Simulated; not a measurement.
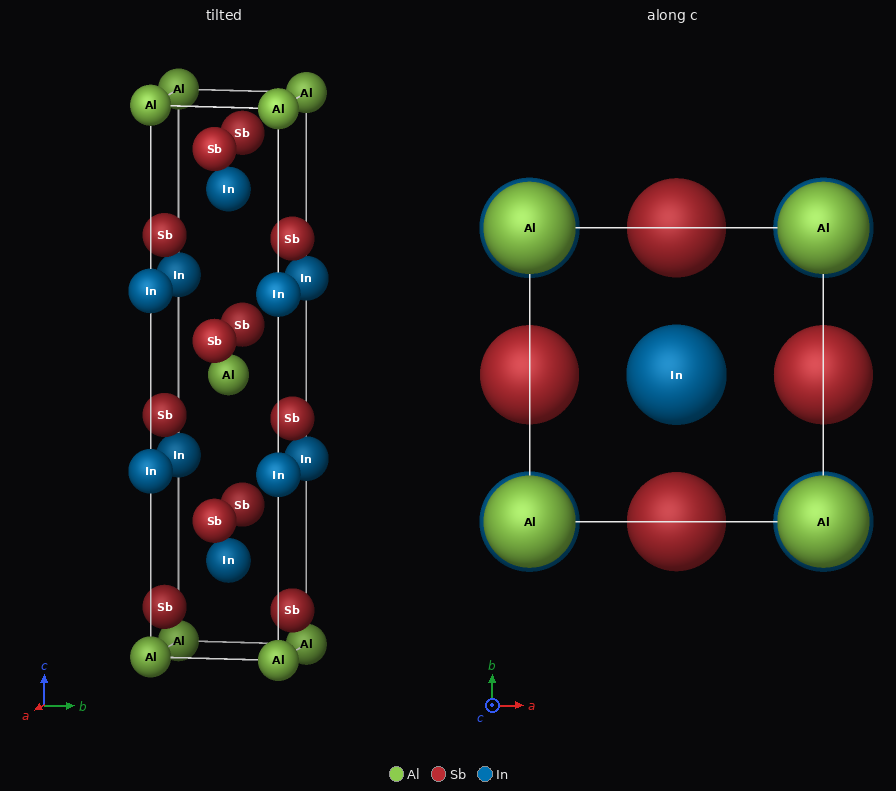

This spheres-only model is shown slightly off an axis and along the c axis. Thin lines show the conventional unit cell, with boundary atoms drawn in all their periodic places.

AlIn$_{2}$Sb$_{3}$, space group I-4m2 (No. 119), a = 4.54 Å, b = 4.54 Å, c = 19.30 Å, α = 90.00°, β = 90.00°, γ = 90.00°.

Computed with difference of finished runs, DFT, PBE0, plane waves, PAW. Settings: wavefunction cutoff 420 eV.

### What does the calculation say: metal or gapped?

A semiconductor at this level, with a gap of 1.43 eV.

The structure comes from a structure type filled with these elements by a generator (whether the compound takes this form wasn't checked). Earlier steps of the study, as a rule a relaxation of our own, may have changed the cell and positions, so they can lie some per cent off the listed ones. It was run through an electronic-structure code as a DFT input.
